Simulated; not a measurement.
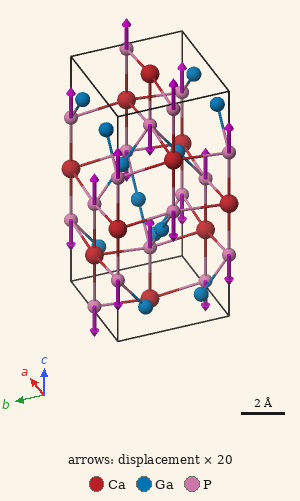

This is a relaxation of a crystal of CaGa2P2 (built on the BaAg2O2-141 type type). The starting structure is drawn; purple arrows show the displacements (the part carried along by the change of the cell is left out), 20 times their true length.

The picture is a ball-and-stick view of the conventional cell (2 times the calculation's cell), seen from a free direction. Lengths and directions refer to the drawn axes.

Level of theory: DFT, r2SCAN+rVV10, plane waves, PAW.

Input file:
```yaml
crystal:
  lattice:
    - [-2.8510856832, 2.8510856832, 6.3207379383]
    - [2.8510856832, -2.8510856832, 6.3207379383]
    - [2.8510856832, 2.8510856832, -6.3207379383]
  atoms:
    - { symbol: Ca, position: [0.5, 0.5, 0.0] }
    - { symbol: Ca, position: [0.25, 0.75, 0.5] }
    - { symbol: Ga, position: [0.375, 0.125, 0.25] }
    - { symbol: Ga, position: [0.875, 0.125, 0.25] }
    - { symbol: Ga, position: [0.875, 0.625, 0.75] }
    - { symbol: Ga, position: [0.875, 0.125, 0.75] }
    - { symbol: P, position: [0.0222508238, 0.5222508238, 0.5] }
    - { symbol: P, position: [0.2722508238, 0.2722508238, 0.0] }
    - { symbol: P, position: [0.7277491762, 0.7277491762, 0.0] }
    - { symbol: P, position: [0.4777491762, 0.9777491762, 0.5] }
kpoints:
  mp_grid: { grid: [6, 6, 6] }
hamiltonian:
  xc: r2scan
  dispersion: rvv10
scf:
  occupations: { method: fermi_dirac, width: 0.03 }
relax:
  f_tol: 0.01
  cell: {}
  max_steps: 120
```

Command:
```bash
dft run input.yaml --threads 4 --pin off --max-ram 4608MiB --backend cpu --events-out ev --progress --plain --runs-dir out
```

### What happened in the run?

The energy falls by 9.2 meV per atom in 7 accepted moves (9 points after the start). The largest force component goes from 0.22 to 0.0018 eV/Å. Pressure: 0.97 GPa at the start and 0.01 GPa at the end. The line search rejected the trial step at point 5 of the run, counted from 0. The SCF was repeated once at an unchanged geometry on a basis and grid sized afresh for the cell, which shifted the energy by 0.3 meV per atom at most. The largest moves relative to the cell, 0.086 Å, are those of P7, P8, P9 and P10. P8 goes along −c. Ga and Ca stay in place. Cell: a = b 5.702 → 5.923 Å (+3.9 %), c 12.641 → 12.286 Å (−2.8 %). Volume +4.8 %. Among the contacts that change: Ca1–P10 2.865 → 2.967 Å, Ga3–P10 2.345 → 2.272 Å, Ca1–P8 2.879 → 2.884 Å. Among the angles between lasting bonds that change: Ga4–P7–Ga5 74.9° → 81.4°, P7–Ca1–P7 168.7° → 172.8°, Ca1–P7–Ca1 168.7° → 172.8°. The space group stays I4_1/amd (No. 141). Cost: 2.5 min on 4 threads of Arm Neoverse V2, on a shared host, peak memory 2 GiB.
